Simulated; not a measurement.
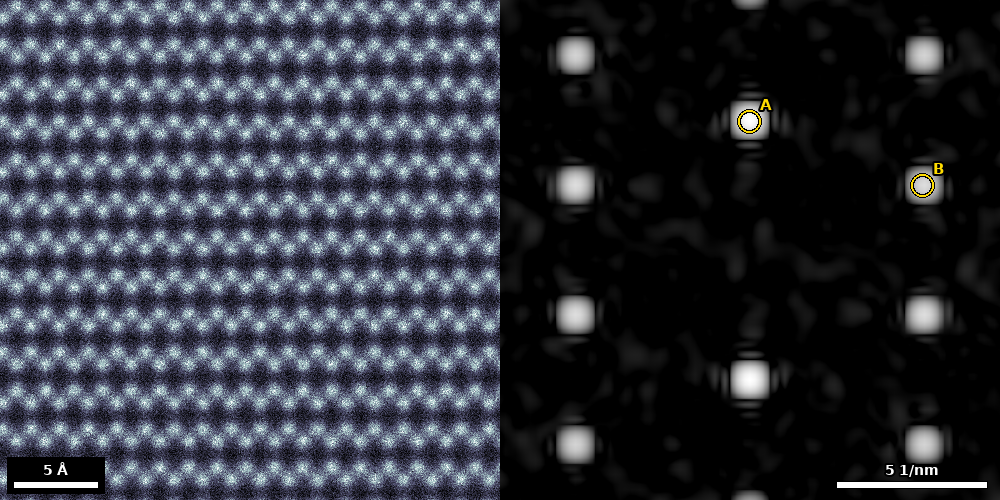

iDPC-like image of Si (P6_3/mmc, No. 194) along [201]. Simulated as the projected potential of neutral atoms (B = 0.8 Å²) blurred by a 0.51 Å probe, the thin-sample limit of integrated differential phase contrast. Shot noise was added. Atomic positions: a calculation's starting geometry; the starting structure was generated, so it need not be a known form of this composition.

The right panel is the modulus of the image's Fourier transform on a logarithmic scale.

a = 2.666 Å, b = 2.666 Å, c = 4.496 Å, α = 90.00°, β = 90.00°, γ = 120.00°

Question: Index the marked spots and give their plane spacings (the zone axis points at the viewer; indices equivalent by symmetry, or all signs reversed, are as good).

Answer: A: (010), d = 2.31 Å; B: (1 0 -2), d = 1.61 Å. A and B enclose 70°, and every spot obeys the zone law hu + kv + lw = 0 for [201].

Cost: the calculation behind this (2 atoms in its input) needed 1.5 s of wall time on 2 threads (processor not recorded). The program was a development build.
